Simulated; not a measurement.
Structure data:

```cif
data_structure
_symmetry_space_group_name_H-M 'P n m a'
_symmetry_Int_Tables_number 62
_cell_length_a 4.9180
_cell_length_b 3.7380
_cell_length_c 6.8957
_cell_angle_alpha 90.000
_cell_angle_beta 90.000
_cell_angle_gamma 90.000
_cell_volume 126.77
loop_
_atom_site_label
_atom_site_type_symbol
_atom_site_symmetry_multiplicity
_atom_site_Wyckoff_symbol
_atom_site_fract_x
_atom_site_fract_y
_atom_site_fract_z
_atom_site_occupancy
Co1 Co 4 c 0.96655 0.75000 0.21686 1
Co2 Co 4 c 0.82724 0.75000 0.56548 1
Si1 Si 4 c 0.29480 0.75000 0.60352 1
```

Q: Summarise the structure in words.

A: The stoichiometry is Co2Si. The atoms follow space group Pnma (No. 62); the Bravais lattice is primitive orthorhombic. Counting shared atoms by their share gives 8 Co, 4 Si, or 12 atoms. Each Si has ten Co at 2.28 to 2.63 Å. Some metal-metal contacts may not be counted. The bonds build a three-dimensional framework.

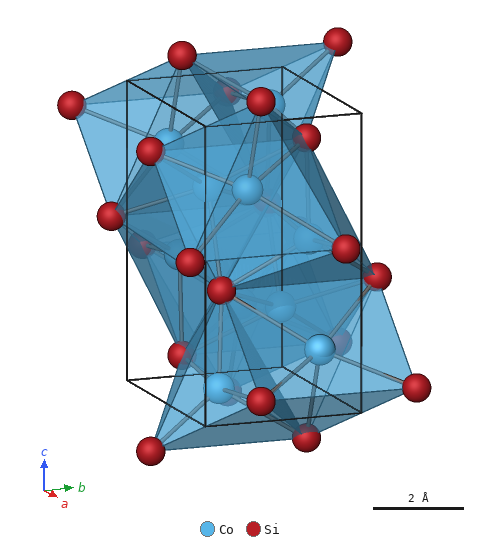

The crystal in a polyhedral representation, seen slightly off an axis. The edges of the conventional unit cell are marked. A few atoms beyond the faces are included. Colours: cobalt blue, silicon red.

The model was built from a structure as deposited in the Crystallography Open Database. The cell was then strained or its atoms displaced on purpose. The atoms were relaxed in a fixed cell with the program, DFT, PBE, plane-wave PAW, scalar-relativistic.

Cost: the run behind this (12 atoms in its input) took 3.8 min of wall time on 4 threads of Intel Xeon Platinum 8488C (Sapphire Rapids), with a peak memory of 3 GiB. The command was `dft run input.yaml --threads 4 --pin off --max-ram 8192MiB --backend cpu --events-out ev --progress --plain --runs-dir out`. The host was shared with other jobs. The program was a development build.
